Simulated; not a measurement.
PtS

```cif
data_structure
_symmetry_space_group_name_H-M 'P 1'
_symmetry_Int_Tables_number 1
_cell_length_a 3.8299
_cell_length_b 3.8299
_cell_length_c 7.6598
_cell_angle_alpha 60.000
_cell_angle_beta 60.000
_cell_angle_gamma 60.000
_cell_volume 79.45
loop_
_atom_site_label
_atom_site_type_symbol
_atom_site_fract_x
_atom_site_fract_y
_atom_site_fract_z
_atom_site_occupancy
Pt1 Pt 0.00000 0.00000 0.00000 1
S1 S 0.25000 0.25000 0.12500 1
Pt2 Pt 0.00000 0.00000 0.50000 1
S2 S 0.25000 0.25000 0.62500 1
```

Space group F-43m; started from the zincblende prototype, which need not be the ambient phase; the program warned that a starting moment wasn't kept; spin-polarised, but the moments vanished.

Method: DFT PBE, scalar-relativistic, plane waves, PAW.

Q: What will maps of the valence pseudo-density and electron localisation function show?

A: Pt–S (2.35 Å): ρ at the midpoint is about 0.71 e/Å³; the ELF peaks at about 0.85 in the valence shell of S, 0.7 Å from its nucleus, and is about 0.40 at the midpoint.

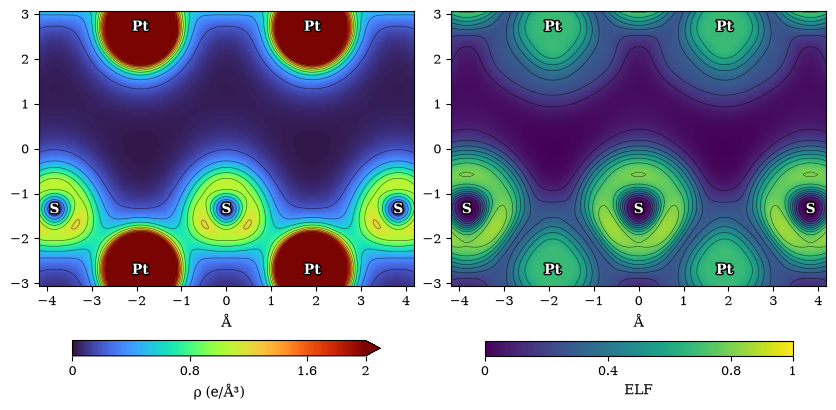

Computed valence pseudo-density and electron localisation function on the (11̄0) plane of the calculation cell, in this order. 

The density is the valence pseudo-density of a PAW calculation; it isn't the true density close to the nuclei.

Run time: the PBE single point behind this (4 atoms in its input) took 26 s of wall time on 2 threads of Arm Neoverse V2, with a peak memory of 0.53 GiB. The command was `dft run input.yaml --threads 2 --pin off --max-ram 2662MiB --backend cpu --events-out ev --progress --plain --runs-dir out`. The host was shared, and the program was a development build.
